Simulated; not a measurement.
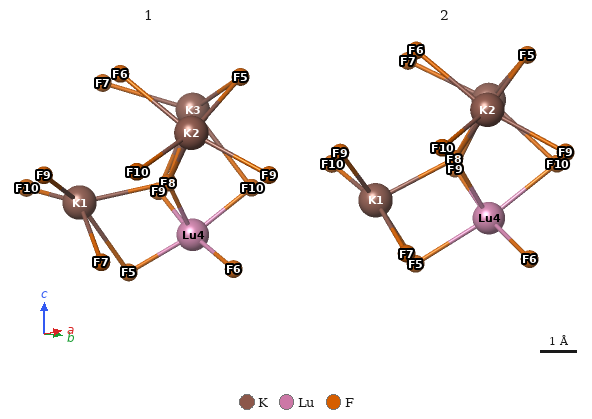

Two geometries of solid K3LuF6 (built on the Na3GdBr6-146 type type), drawn at one scale. One is the start of a relaxation, the other its converged end. The picture is a ball-and-stick view of the atoms within 4.2 Å of the atom that moves most (axes of the conventional cell (3 times the calculation's cell)), seen from a free direction. Lengths and directions refer to the drawn axes.

Theory: DFT, PBEsol, plane waves, PAW. Settings: plane-wave cutoff 420 eV; k-point mesh 4 × 4 × 4; occupations fermi dirac; smearing width 0.03 eV; no spin polarisation; cell and atoms relaxed; force threshold 0.01 eV/Å; at most 120 steps.

### Which of the two is the end point?

Structure 1 is the relaxed one. The largest moves relative to the cell, 0.37 Å, are those of F8, F9 and F10. F8 goes roughly along [2 3 −1]. Largest moves by element: F 0.37 Å, K 0.34 Å, Lu 0.09 Å. The drawn cell changes as follows: a = b 6.350 → 6.348 Å (0.0 %), c 17.268 → 16.132 Å (−6.6 %); the volume changes by −6.6 %. Among the contacts that change: Lu4–F10 2.464 → 2.140 Å, Lu4–F5 2.445 → 2.129 Å, K3–Lu4 3.346 → 3.536 Å, K1–F5 2.606 → 2.764 Å. Among the angles between lasting bonds that change: F5–K1–F9 166.8° → 146.5°, F5–K3–F9 162.7° → 143.6°, F5–K1–F8 83.2° → 66.7°. The space group stays R3 (No. 146). The energy falls by 282 meV per atom in 8 accepted moves (10 points after the start). The largest force component goes from 1.9 to 0.0016 eV/Å. Pressure: −6.08 GPa at the start and −0.02 GPa at the end. At 2 points the geometry stayed and the basis and grid were re-selected for the new cell (energy shift of 1.7 meV per atom at most each time).

Cost: the PBEsol relaxation behind this (10 atoms in its input) took 2.8 min (wall time) on 4 threads of Intel Xeon at 2.5 GHz (Skylake/Cascade Lake), with a peak memory of 0.67 GiB. The command was `dft run input.yaml --threads 4 --pin off --max-ram 4608MiB --backend cpu --events-out ev --progress --plain --runs-dir out`. The host was shared, so the time is rough. The program was a development build.
